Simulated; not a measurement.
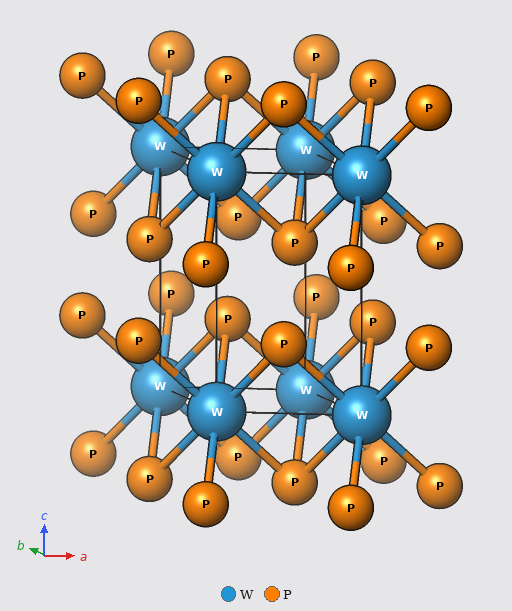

Shown here is a ball-and-stick view of the crystal, taken slightly off an axis. The edges of the conventional unit cell are marked. Outside the box, the atoms bonded to those within are drawn.

P$_{2}$W, space group P-3m1 (No. 164), a = 3.137 Å, b = 3.137 Å, c = 5.234 Å, α = 90.00°, β = 90.00°, γ = 120.00°. Provenance: a structure type filled with these elements by a generator (whether the compound takes this form wasn't checked). Earlier steps of the study, as a rule a relaxation of our own, may have changed the cell and positions, so they can lie some per cent off the listed ones. An electronic-structure calculation with the program was run on it.

This one geometry was computed with an electronic-structure code (DFT, plane waves, PAW) at four levels of theory: PBEsol, LDA, r2SCAN and PBE with spin-orbit coupling.

**Which level gives the highest pressure at this volume, and what does that say about its equilibrium volume?**

Highest: PBE with spin-orbit coupling (0.0 GPa), which points to the largest equilibrium volume. Lowest, with the smallest volume: LDA (-8.5 GPa). Levels within 0.5 GPa of each other can't be told apart.

**How does the band gap change with the level of theory?**

All levels give a metal.

**Collect the results in a table.**

| level | cutoff (eV) | k-mesh of the run's cell | gap (eV) | pressure (GPa) |
| --- | --- | --- | --- | --- |
| PBEsol | 420 | 12×12×8 | metal | -5.7 |
| LDA | 420 | 12×12×8 | metal | -8.5 |
| r2SCAN | 500 | 12×12×8 | metal | -2.0 |
| PBE with spin-orbit coupling | 420 | 12×12×8 | metal | 0.0 |

Gaps are taken on the k-mesh or band path of each run.

Wall-clock times with 3 atoms in the input: LDA single point, 3.3 s; PBEsol single point, 3.3 s; r2SCAN single point, 7.7 s; PBE single point with spin-orbit coupling, 26 s. They ran on 2 threads of Arm Neoverse V1. Launch command: `dft run input.yaml --threads 2 --pin off --max-ram 2662MiB --backend cpu --events-out ev --progress --plain --runs-dir out`. The times give a sense of scale, and aren't a controlled comparison. The hosts were shared, so the times are rough. The program was a development build.
